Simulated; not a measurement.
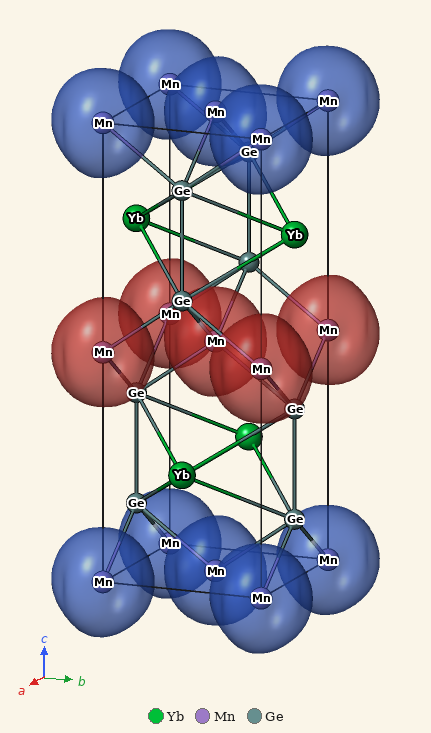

Figure 1: YbMn$_{2}$Ge$_{2}$. Isosurfaces of the magnetisation density (up minus down) at +0.03 (blue) and −0.03 e/Å³ (red), seen slightly off an axis. Sticks mark near contacts.

Space group I4/mmm; started from the ThCr2Si2 prototype; no Hubbard U on the f states and no spin–orbit coupling; spin-polarised.

Computed with DFT PBE, scalar-relativistic, plane waves, PAW.

```yaml
crystal:
  lattice:
    - [3.94775, 0.00000, 0.00000]
    - [0.00000, 3.94775, 0.00000]
    - [0.00000, 0.00000, 10.88433]
  atoms:
    - { symbol: Yb, position: [0.50000, 0.00000, 0.75000] }
    - { symbol: Mn, position: [0.50000, 0.50000, 0.00000] }
    - { symbol: Mn, position: [0.00000, 0.00000, 0.00000] }
    - { symbol: Ge, position: [0.50000, 0.00000, 0.12979] }
    - { symbol: Ge, position: [0.50000, 0.00000, 0.37021] }
    - { symbol: Yb, position: [0.00000, 0.50000, 0.25000] }
    - { symbol: Mn, position: [0.00000, 0.00000, 0.50000] }
    - { symbol: Mn, position: [0.50000, 0.50000, 0.50000] }
    - { symbol: Ge, position: [0.00000, 0.50000, 0.62979] }
    - { symbol: Ge, position: [0.00000, 0.50000, 0.87021] }
```

Describe the spin distribution.

Answer. The spin density sits on Mn: +2.2 μB (×2) and −2.2 μB (×2) in one cell of 10 atoms, with smaller moments on other sites: Ge (±0.07 μB): antiferromagnetic in this solution, which needn't be the ground state, with nearest magnetic neighbours parallel and the sign changing further off. The cell of the calculation (10 atoms) carries 0.0 μB of net spin moment.

Timing: the run behind this (10 atoms in its input, 2 SCF iterations) took 6.4 min of wall time on 4 threads of Arm Neoverse V2, with a peak memory of 5.2 GiB. Launch command: `dft run input.yaml --threads 4 --pin off --max-ram 7168MiB --backend cpu --events-out ev --progress --plain --runs-dir out`. The host was shared with other jobs. The program was a development build.
